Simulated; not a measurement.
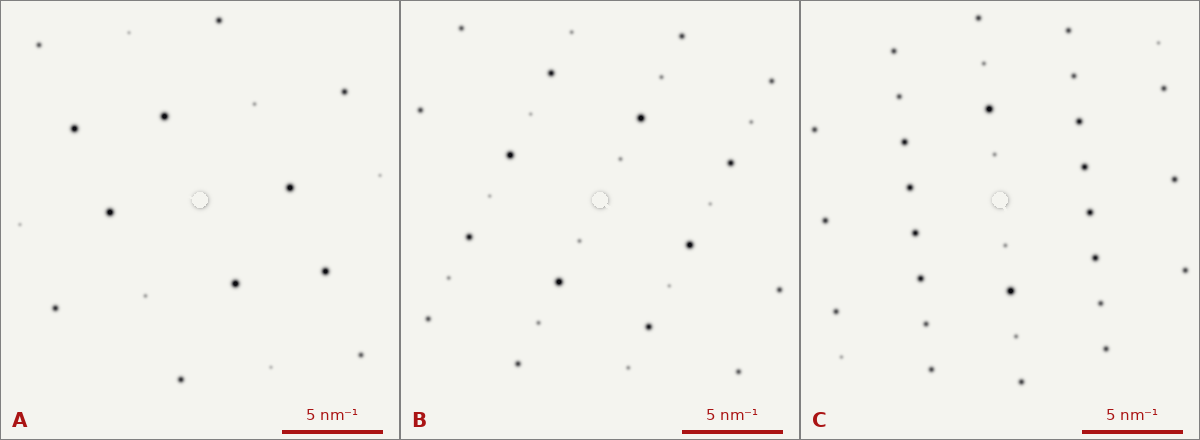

Computed electron diffraction patterns, 200 kV, single scattering only, B = 0.5 Å².

All three come from Cr, space group Fmmm (No. 69), a = 2.77 Å, b = 3.98 Å, c = 8.73 Å. Structure: the geometry relaxed with DFT PBE, scalar-relativistic, plane waves, PAW; the starting structure was generated, so it need not be a known form of this composition.

Assign the zone axes [011], [100], [110] to A, B and C.

A is [011]: centred rectangular net of 1 -1 1 at d = 2.20 Å and 1 1 -1 at d = 2.20 Å, at 74.8°. B is [100]: rectangular net of 0 0 2 (weak) at d = 4.37 Å and 0 2 0 at d = 1.99 Å, at 90.0°. C is [110]: centred rectangular net of 0 0 2 (weak) at d = 4.37 Å and 1 -1 1 at d = 2.20 Å, at 75.4°.

Timing: the PBE cell relaxation behind this (2 atoms in its input) needed 12 min of wall time on one thread (processor not recorded). The program was a development build.
